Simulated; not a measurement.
**K₂ZnI₄: density, localisation and related maps**

Input file:

```
crystal:
  lattice:
    - [-2.78899953, 2.78899953, 9.42871422]
    - [2.78899953, -2.78899953, 9.42871422]
    - [2.78899953, 2.78899953, -9.42871422]
  atoms:
    - { symbol: K, position: [0.64391956, 0.64391956, 0.0] }
    - { symbol: K, position: [0.35608044, 0.35608044, 0.0] }
    - { symbol: Zn, position: [0.0, 0.0, 0.0] }
    - { symbol: I, position: [0.0, 0.5, 0.5] }
    - { symbol: I, position: [0.5, 0.0, 0.5] }
    - { symbol: I, position: [0.85194696, 0.85194696, 0.0] }
    - { symbol: I, position: [0.14805304, 0.14805304, 0.0] }
kpoints:
  mp_grid: { grid: [6, 6, 6] }
hamiltonian:
  xc: pbesol
scf:
  occupations: { method: fermi_dirac, width: 0.03 }
relax:
  f_tol: 0.01
  cell: {}
  max_steps: 120
output:
  write_density: true
  write_potential: true
  elf: true
  volumetric_format: npy
```

Launched as:

```sh
dft run input.yaml --threads 4 --pin off --max-ram 4608MiB --backend cpu --events-out ev --progress --plain --runs-dir out
```

Below, planes, directions and counts refer to the conventional cell (a = 5.66 Å, b = 5.66 Å, c = 17.11 Å, α = 90.00°, β = 90.00°, γ = 90.00°).

The fields are those of the run's last geometry, not of the input's.

Space group I4/mmm; a cell that goes back to a database of computed crystals (as listed there, or changed since), not necessarily the ambient phase; started from the K2MgH4-139 prototype, which need not be the ambient phase.

These are results of DFT, PBEsol, plane waves, PAW, not measurements.

In a PAW calculation such maps are meaningful between the atoms, not at the nuclei.

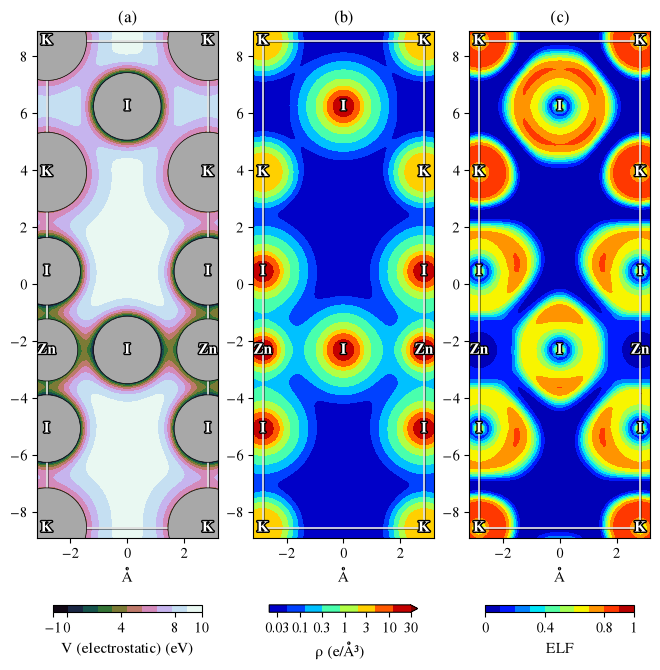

Figure 1. (a) electrostatic potential energy of an electron; (b) valence pseudo-density; (c) ELF on the (100) plane of the conventional cell. Grey discs cover the atomic cores in the potential map.

Q: Read the bonding off the picture.

A: The section cuts through K, Zn and I sites. Zn–I (2.76 Å): ρ at the midpoint is about 0.34 e/Å³, with its minimum of 0.29 e/Å³ about 1.2 Å from Zn; the ELF is about 0.60 at the midpoint. K–I (3.48 Å): ρ at the midpoint is about 0.08 e/Å³, with its minimum of 0.07 e/Å³ about 1.5 Å from K; the ELF peaks at about 0.70 in the valence shell of I, 1.3 Å from its nucleus, and drops to about 0.05 between the two atoms: a closed-shell, largely ionic contact. Zn–I (2.83 Å): ρ at the midpoint is about 0.29 e/Å³, with its minimum of 0.24 e/Å³ about 1.2 Å from Zn; the ELF peaks at about 0.65 in the valence shell of I, 1.2 Å from its nucleus, and is about 0.50 at the midpoint. K–I (3.65 Å): ρ at the midpoint is about 0.07 e/Å³, with its minimum of 0.05 e/Å³ about 1.6 Å from K; the ELF peaks at about 0.80 in the valence shell of I, 1.3 Å from its nucleus, and drops to about 0 between the two atoms; a largely ionic contact. The density dies away to nearly zero in the voids. The features right at K lie inside the PAW spheres, where the map follows smoothed inner orbitals and isn't to be read closely. Outside the cores the potential energy rises away from the atoms and is highest about 2.3 Å from the nearest atoms; its zero is arbitrary.

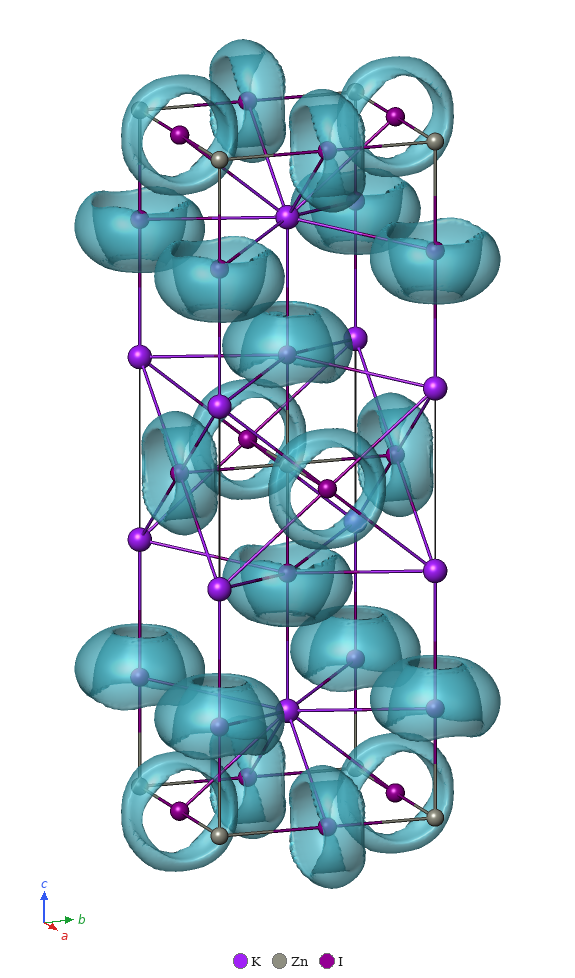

Figure 2. Isosurface of the electron localisation function at 0.75 (cyan), seen slightly off an axis. Core shells and regions of very low density are left out. Sticks mark near contacts.

Q: Identify the bonds, lone pairs and shells in this picture.

A: At this value the surface marks out eight regions wrapped around I (the valence shell of each), counted in one cell of 14 atoms. Any copies at cell faces, edges or corners count once.

Q: Metal or insulator at this level of theory?

A: It is gapped, with a Kohn–Sham gap of 1.3 eV at the computed k-points (the band edges may lie off the mesh, which would make the gap smaller).

Run time: the PBEsol relaxation behind this (7 atoms in its input) took 62 s (wall time) on 4 threads of Arm Neoverse V2, with a peak memory of 1 GiB. The host was shared with other jobs. The program was a development build.
